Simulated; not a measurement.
System: Cd₂SeS.

```
CELL_PARAMETERS angstrom
4.28912 0.00000 0.00000
0.00000 4.28912 0.00000
0.00000 0.00000 6.04808
ATOMIC_POSITIONS crystal
Cd 0.00000 0.50000 0.26206
Cd 0.50000 0.00000 0.73794
Se 0.50000 0.50000 0.00000
S 0.00000 0.00000 0.50000
```

Space group P-4m2; a structure generated by program, which may or may not match a known phase.

Theory: DFT PBE, scalar-relativistic, plane waves, PAW.

**Predict the valence pseudo-density and electron localisation function between the atoms.**

Cd–Se (2.67 Å): ρ at the midpoint is about 0.36 e/Å³; the ELF is about 0.40 at the midpoint and 0.15 at its lowest between the atoms.

**Metal or insulator at this level of theory?**

It is gapped, with a Kohn–Sham gap of 0.71 eV at the computed k-points, an upper bound to the gap of this method.

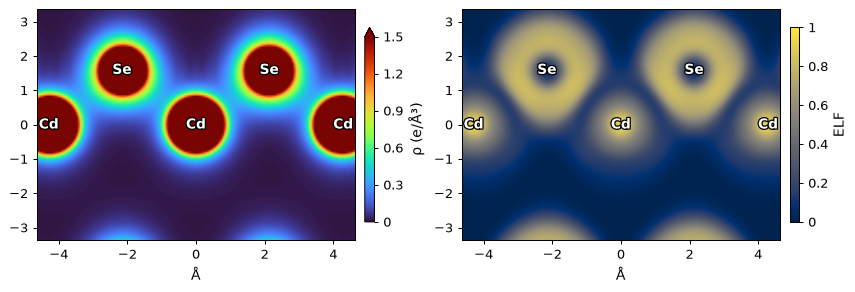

Computed valence pseudo-density and electron localisation function on the (100) plane of the conventional cell, in this order. 

Core electrons are frozen (PAW), and the valence fields are smoothed inside the atomic spheres.

Time and hardware: the PBE cell relaxation behind this (4 atoms in its input) took 29 s of wall time on one thread of Intel Xeon 6975P-C (Granite Rapids), with a peak memory of 0.47 GiB. The host was shared, and the program was a development build.
